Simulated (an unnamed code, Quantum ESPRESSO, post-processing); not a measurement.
# Thickness dependence of honeycomb AlN, part 3 of 7

Wanted: polarisability and band edges of honeycomb AlN, layer by layer.

Quantum ESPRESSO 7.5; plane-wave DFT, PBE, PseudoDojo norm-conserving pseudopotentials; geometry by the unnamed code with PAW datasets.

So far. Step 3 (Self-consistent run, 1 layer: no field): The run needed 11 iterations to bring the estimated error under 1e-09 Ry. Step 6 (Potential by pp.x, 1 layer): The slope in the vacuum is 0.100 eV/Å for an applied 0.10 V/Å, as it should be.

### 7. Band structure, 1 layer: no field

The density is frozen and the levels are solved along a path.

File n1.f0.bands.in:

```
&control
  prefix = 'n1.f0.bands'
  outdir = './out'
  pseudo_dir = './pseudo'
  calculation = 'bands'
  tefield = .true.
  dipfield = .true.
/
&system
  ibrav = 0
  nat = 2
  ntyp = 2
  ecutwfc = 72
  ecutrho = 288
  occupations = 'smearing'
  smearing = 'fd'
  degauss = 0.004
  edir = 3
  emaxpos = 0.97
  eopreg = 0.04
  eamp = 0.0
  nbnd = 8
/
&electrons
  conv_thr = 1e-07
  mixing_beta = 0.4
  electron_maxstep = 120
  mixing_mode = 'local-TF'
/
ATOMIC_SPECIES
  N   14.0070  N.dojo-sr-pbe-0.4.1-standard.upf
  Al  26.9815  Al.dojo-sr-pbe-0.4.1-standard.upf
CELL_PARAMETERS angstrom
  3.12706300654304 0.00000000000000 -0.00000000000000
  -1.56353150327152 2.70811600290082 0.00000000000000
  -0.00000000000000 0.00000000000000 17.00000000000000
ATOMIC_POSITIONS crystal
  N   0.666666666667 0.333333333333 0.499999709330
  Al  0.333333333333 0.666666666667 0.500000290670
K_POINTS crystal_b
4
  0.0000000000 0.0000000000 0.0000000000 12
  0.5000000000 0.0000000000 0.0000000000 12
  0.3333333333 0.3333333333 0.0000000000 12
  0.0000000000 0.0000000000 0.0000000000 1
```

Command:

```
$ cp -r out/n1.f0.save out/n1.f0.bands.save
$ cp out/n1.f0.xml out/n1.f0.bands.xml
$ OMP_NUM_THREADS=1 mpirun -n 4 pw.x -nk 4 -in n1.f0.bands.in > n1.f0.bands.out
```

The log of the run:

```text
[banner, memory and clock lines left out]
Program PWSCF v.7.5 starts

          URL

     Presently no symmetry can be used with electric field

     Atomic positions and unit cell read from directory:
     ./out/n1.f0.bands.save/

     G-vector sticks info

     bravais-lattice index     =            0
     lattice parameter (alat)  =       5.9093  a.u.
     unit-cell volume          =     971.5148 (a.u.)^3
     number of atoms/cell      =            2
     number of atomic types    =            2
     number of electrons       =         8.00
     number of Kohn-Sham states=            8
     kinetic-energy cutoff     =      72.0000  Ry
     charge density cutoff     =     288.0000  Ry
     Exchange-correlation= PBE
                           (   1   4   3   4   0   0   0)

     celldm(1)=   5.909293  celldm(2)=   0.000000  celldm(3)=   0.000000
     celldm(4)=   0.000000  celldm(5)=   0.000000  celldm(6)=   0.000000

     crystal axes: (cart. coord. in units of alat)
               a(1) = (   1.000000   0.000000  -0.000000 )
               a(2) = (  -0.500000   0.866025   0.000000 )
               a(3) = (  -0.000000   0.000000   5.436411 )

     reciprocal axes: (cart. coord. in units 2 pi/alat)
               b(1) = (  1.000000  0.577350  0.000000 )
               b(2) = ( -0.000000  1.154701 -0.000000 )
               b(3) = (  0.000000  0.000000  0.183945 )

     PseudoPot. # 1 for N  read from file:
     ./pseudo/N.dojo-sr-pbe-0.4.1-standard.upf
     Pseudo is Norm-conserving + core correction, Zval =  5.0
     Generated using ONCVPSP code by D. R. Hamann
     Using radial grid of 1058 points,  4 beta functions with:
                l(1) =   0
                l(2) =   0
                l(3) =   1
                l(4) =   1

     PseudoPot. # 2 for Al read from file:
     ./pseudo/Al.dojo-sr-pbe-0.4.1-standard.upf
     Pseudo is Norm-conserving + core correction, Zval =  3.0
     Generated using ONCVPSP code by D. R. Hamann
     Using radial grid of 1876 points,  6 beta functions with:
                l(1) =   0
                l(2) =   0
                l(3) =   1
                l(4) =   1
                l(5) =   2
                l(6) =   2

     atomic species   valence    mass     pseudopotential
     N                 5.00    14.00700     N ( 1.00)
     Al                3.00    26.98150     Al( 1.00)

     No symmetry found

   Cartesian axes

     site n.     atom                  positions (alat units)
         1        N      tau(   1) = (   0.5000000   0.2886751   2.7182040  )
         2        Al     tau(   2) = (  -0.0000000   0.5773503   2.7182071  )

     number of k points=    37  Fermi-Dirac smearing, width (Ry)=  0.0040
                       cart. coord. in units 2pi/alat
        k(    1) = (   0.0000000   0.0000000   0.0000000), wk =   0.0540541
        k(    2) = (   0.0416667   0.0240563   0.0000000), wk =   0.0540541
        k(    3) = (   0.0833333   0.0481125   0.0000000), wk =   0.0540541
        k(    4) = (   0.1250000   0.0721688   0.0000000), wk =   0.0540541
        k(    5) = (   0.1666667   0.0962250   0.0000000), wk =   0.0540541
        k(    6) = (   0.2083333   0.1202813   0.0000000), wk =   0.0540541
        k(    7) = (   0.2500000   0.1443376   0.0000000), wk =   0.0540541
        k(    8) = (   0.2916667   0.1683938   0.0000000), wk =   0.0540541
        k(    9) = (   0.3333333   0.1924501   0.0000000), wk =   0.0540541
        k(   10) = (   0.3750000   0.2165064   0.0000000), wk =   0.0540541
        k(   11) = (   0.4166667   0.2405626   0.0000000), wk =   0.0540541
        k(   12) = (   0.4583333   0.2646189   0.0000000), wk =   0.0540541
        k(   13) = (   0.5000000   0.2886751   0.0000000), wk =   0.0540541
        k(   14) = (   0.4861111   0.3127314   0.0000000), wk =   0.0540541
        k(   15) = (   0.4722222   0.3367877   0.0000000), wk =   0.0540541
        k(   16) = (   0.4583333   0.3608439   0.0000000), wk =   0.0540541
        k(   17) = (   0.4444444   0.3849002   0.0000000), wk =   0.0540541
        k(   18) = (   0.4305556   0.4089564   0.0000000), wk =   0.0540541
        k(   19) = (   0.4166667   0.4330127   0.0000000), wk =   0.0540541
        k(   20) = (   0.4027778   0.4570690   0.0000000), wk =   0.0540541
        k(   21) = (   0.3888889   0.4811252   0.0000000), wk =   0.0540541
        k(   22) = (   0.3750000   0.5051815   0.0000000), wk =   0.0540541
        k(   23) = (   0.3611111   0.5292377   0.0000000), wk =   0.0540541
        k(   24) = (   0.3472222   0.5532940   0.0000000), wk =   0.0540541
        k(   25) = (   0.3333333   0.5773503   0.0000000), wk =   0.0540541
        k(   26) = (   0.3055556   0.5292377   0.0000000), wk =   0.0540541
        k(   27) = (   0.2777778   0.4811252   0.0000000), wk =   0.0540541
        k(   28) = (   0.2500000   0.4330127   0.0000000), wk =   0.0540541
        k(   29) = (   0.2222222   0.3849002   0.0000000), wk =   0.0540541
        k(   30) = (   0.1944444   0.3367877   0.0000000), wk =   0.0540541
        k(   31) = (   0.1666667   0.2886751   0.0000000), wk =   0.0540541
        k(   32) = (   0.1388889   0.2405626   0.0000000), wk =   0.0540541
        k(   33) = (   0.1111111   0.1924501   0.0000000), wk =   0.0540541
        k(   34) = (   0.0833333   0.1443376   0.0000000), wk =   0.0540541
        k(   35) = (   0.0555556   0.0962250   0.0000000), wk =   0.0540541
        k(   36) = (   0.0277778   0.0481125   0.0000000), wk =   0.0540541
        k(   37) = (   0.0000000   0.0000000   0.0000000), wk =   0.0540541

     Dense  grid:    80045 G-vectors     FFT dimensions: (  32,  32, 180)

     The potential is recalculated from file :
     ./out/n1.f0.bands.save/charge-density

     Adding external electric field

     Computed dipole along edir(3) :
        Dipole                0.0000 Ry au,          0.0000 Debye
        Dipole field          0.0000 Ry au,

        Potential amp.       -0.0000 Ry
        Total length         30.8403 bohr

     Starting wfcs are    8 randomized atomic wfcs

     Band Structure Calculation
     Davidson diagonalization with overlap

     ethr =  1.25E-09,  avg # of iterations = 53.9

     End of band structure calculation

          k = 0.0000 0.0000 0.0000 (  9885 PWs)   bands (ev):

   -17.1814  -5.7770  -4.2275  -4.2275  -0.6094   1.3928   1.8272   2.9541

          k = 0.0417 0.0241 0.0000 (  9911 PWs)   bands (ev):

   -17.1627  -5.7531  -4.3298  -4.2420  -0.5393   1.4205   1.8669   3.0008

          k = 0.0833 0.0481 0.0000 (  9929 PWs)   bands (ev):

   -17.1071  -5.6819  -4.6108  -4.2838  -0.3488   1.5021   1.9843   3.1375

          k = 0.1250 0.0722 0.0000 (  9960 PWs)   bands (ev):

   -17.0167  -5.5649  -5.0158  -4.3491  -0.0765   1.6331   2.1754   3.3541

          k = 0.1667 0.0962 0.0000 (  9970 PWs)   bands (ev):

   -16.8945  -5.4924  -5.4050  -4.4318   0.2480   1.8035   2.4357   3.5216

          k = 0.2083 0.1203 0.0000 ( 10000 PWs)   bands (ev):

   -16.7456  -6.0009  -5.2067  -4.5252   0.6089   1.9938   2.7609   3.6969

          k = 0.2500 0.1443 0.0000 (  9998 PWs)   bands (ev):

   -16.5767  -6.5111  -4.9767  -4.6220   0.9968   2.1680   3.1461   3.8933

          k = 0.2917 0.1684 0.0000 ( 10004 PWs)   bands (ev):

   -16.3969  -6.9984  -4.7247  -4.7155   1.4009   2.2720   3.5802   4.1288

          k = 0.3333 0.1925 0.0000 ( 10018 PWs)   bands (ev):

   -16.2178  -7.4405  -4.8000  -4.4648   1.8004   2.2597   4.0200   4.4412

          k = 0.3750 0.2165 0.0000 ( 10032 PWs)   bands (ev):

   -16.0533  -7.8159  -4.8707  -4.2166   2.1406   2.1586   4.3201   4.8490

          k = 0.4167 0.2406 0.0000 ( 10034 PWs)   bands (ev):

   -15.9194  -8.1039  -4.9237  -4.0059   1.9771   2.4271   4.4971   5.3264

          k = 0.4583 0.2646 0.0000 ( 10030 PWs)   bands (ev):

   -15.8312  -8.2857  -4.9566  -3.8620   1.8424   2.5780   4.6910   5.7897

          k = 0.5000 0.2887 0.0000 ( 10030 PWs)   bands (ev):

   -15.8004  -8.3480  -4.9677  -3.8105   1.7909   2.6237   4.7960   6.0170

          k = 0.4861 0.3127 0.0000 ( 10036 PWs)   bands (ev):

   -15.7977  -8.3398  -4.9987  -3.8066   1.7995   2.6586   4.8030   6.0159

          k = 0.4722 0.3368 0.0000 ( 10044 PWs)   bands (ev):

   -15.7897  -8.3152  -5.0891  -3.7948   1.8252   2.7603   4.8237   6.0104

          k = 0.4583 0.3608 0.0000 ( 10038 PWs)   bands (ev):

   -15.7767  -8.2743  -5.2320  -3.7757   1.8673   2.9202   4.8582   5.9934

          k = 0.4444 0.3849 0.0000 ( 10032 PWs)   bands (ev):

   -15.7594  -8.2174  -5.4173  -3.7500   1.9250   3.1260   4.9062   5.9524

          k = 0.4306 0.4090 0.0000 ( 10042 PWs)   bands (ev):

   -15.7385  -8.1449  -5.6339  -3.7188   1.9966   3.3629   4.9679   5.8709

          k = 0.4167 0.4330 0.0000 ( 10046 PWs)   bands (ev):

   -15.7151  -8.0572  -5.8707  -3.6836   2.0798   3.6147   5.0438   5.7366

          k = 0.4028 0.4571 0.0000 ( 10044 PWs)   bands (ev):

   -15.6905  -7.9551  -6.1174  -3.6462   2.1709   3.8647   5.1349   5.5526

          k = 0.3889 0.4811 0.0000 ( 10062 PWs)   bands (ev):

   -15.6662  -7.8394  -6.3646  -3.6088   2.2647   4.0954   5.2425   5.3407

          k = 0.3750 0.5052 0.0000 ( 10076 PWs)   bands (ev):

   -15.6439  -7.7114  -6.6039  -3.5741   2.3536   4.2904   5.1313   5.3649

          k = 0.3611 0.5292 0.0000 ( 10074 PWs)   bands (ev):

   -15.6256  -7.5737  -6.8267  -3.5452   2.4278   4.4369   4.9548   5.4914

          k = 0.3472 0.5533 0.0000 ( 10076 PWs)   bands (ev):

   -15.6131  -7.4343  -7.0199  -3.5253   2.4768   4.5280   4.8371   5.5949

          k = 0.3333 0.5774 0.0000 ( 10080 PWs)   bands (ev):

   -15.6086  -7.3481  -7.1249  -3.5180   2.4933   4.5596   4.7959   5.6363

          k = 0.3056 0.5292 0.0000 ( 10058 PWs)   bands (ev):

   -15.6302  -7.5323  -6.8612  -3.5534   2.4442   4.4135   4.9515   5.5067

          k = 0.2778 0.4811 0.0000 ( 10070 PWs)   bands (ev):

   -15.7014  -7.6596  -6.4897  -3.6701   2.3692   3.9655   5.3321   5.3482

          k = 0.2500 0.4330 0.0000 ( 10030 PWs)   bands (ev):

   -15.8248  -7.6410  -6.1035  -3.8691   2.3430   3.3462   5.2778   5.5510

          k = 0.2222 0.3849 0.0000 ( 10020 PWs)   bands (ev):

   -15.9936  -7.4759  -5.7231  -4.1327   2.3644   2.6920   4.8845   5.0607

          k = 0.1944 0.3368 0.0000 ( 10040 PWs)   bands (ev):

   -16.1934  -7.1789  -5.3664  -4.4325   2.0627   2.3761   4.1999   4.5429

          k = 0.1667 0.2887 0.0000 ( 10034 PWs)   bands (ev):

   -16.4064  -6.7728  -5.0488  -4.7396   1.4808   2.3087   3.5911   4.1479

          k = 0.1389 0.2406 0.0000 ( 10024 PWs)   bands (ev):

   -16.6152  -6.2856  -5.0301  -4.7814   0.9543   2.1421   3.0685   3.8602

          k = 0.1111 0.1925 0.0000 ( 10002 PWs)   bands (ev):

   -16.8049  -5.7507  -5.2862  -4.5696   0.4848   1.9224   2.6339   3.6308

          k = 0.0833 0.1443 0.0000 (  9968 PWs)   bands (ev):

   -16.9636  -5.4957  -5.2100  -4.4130   0.0732   1.7084   2.2888   3.4378

          k = 0.0556 0.0962 0.0000 (  9932 PWs)   bands (ev):

   -17.0827  -5.6504  -4.7206  -4.3074  -0.2711   1.5377   2.0359   3.1970

          k = 0.0278 0.0481 0.0000 (  9914 PWs)   bands (ev):

   -17.1564  -5.7451  -4.3625  -4.2471  -0.5168   1.4297   1.8801   3.0162

          k = 0.0000 0.0000 0.0000 (  9885 PWs)   bands (ev):

   -17.1814  -5.7770  -4.2275  -4.2275  -0.6094   1.3928   1.8272   2.9541

     XML data file, pseudopotentials, collected wavefunctions

```

This step gave:

| Item | Value |
| --- | --- |
| dipole along the normal | 0 e·Å |
| valence top, on the run's zero | -3.518 eV |
| conduction bottom, on the run's zero | -0.6094 eV |
| gap by band count | 2.909 eV |

Band numbers count within the set of bands kept for display. Electronic bands along the path, in eV, zero at the highest filled level of the SCF mesh; v1 is the highest filled band, c1 the lowest empty one:

```tsv
point	v3	v2	v1	c1	c2	c3	c4
Γ	-2.26	-0.71	-0.71	2.91	4.91	5.35	6.47
M	-4.83	-1.45	-0.29	5.31	6.14	8.31	9.54
K	-3.83	-3.61	0.00	6.01	8.08	8.31	9.15
Γ	-2.26	-0.71	-0.71	2.91	4.91	5.35	6.47
```

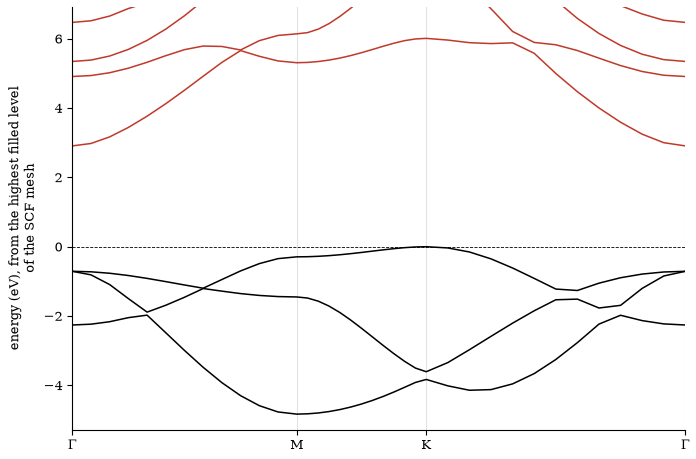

Electronic bands along the path; lines of filled and empty bands in two colours.

Along this path the valence top lies at K and the conduction bottom at Γ.

### 8. Polarisability from the dipole between 0 and 0.1 V/A, 1 layer

Numbers from this step:

| Property | Result |
| --- | --- |
| change of slope in the vacuum | 0.09999 eV/Å |
| polarisability a cell | 1.838 Å³ |
| sheet polarisability 4πα/A | 2.727 Å |

Table of change of the potential energy, second field less first by z:

```tsv
z (Å)	change of the potential energy, second field less first (eV)
0	-0.356
1	-0.613
2	-0.513
3	-0.413
4	-0.313
5	-0.213
6	-0.116
7	-0.0334
8	-0.00264
9	0.00265
10	0.0340
11	0.117
12	0.215
13	0.314
14	0.414
15	0.514
16	0.614
```

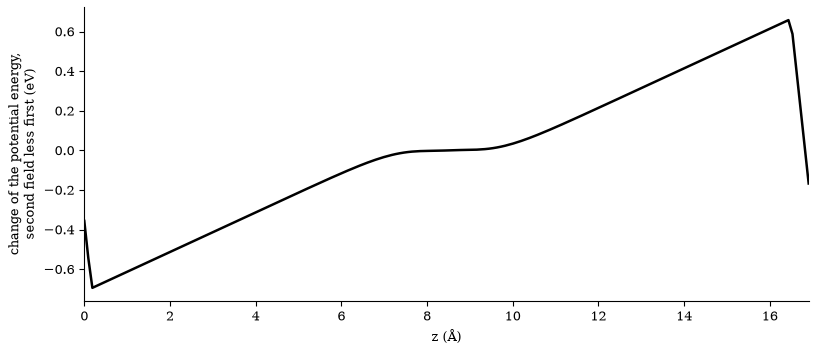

Change of the potential energy, second field less first, plotted against z.

(Part 3 of 7 ends here.)

[Logs are printed without paths, hosts, clocks, repeated set-up lines and the standing remarks that a program may print on its own settings, such as how far it seeks lower states.]

[Hosts, paths, dates, database ids (printed as entryN), source tags and the programs' standing remarks are cut or masked in the printed files.]

[Maps of the electrostatic potential energy from the unnamed code leave out the sawtooth potential of an applied field or a dipole correction, so their vacuum need not be flat; planar profiles and work functions include it.]
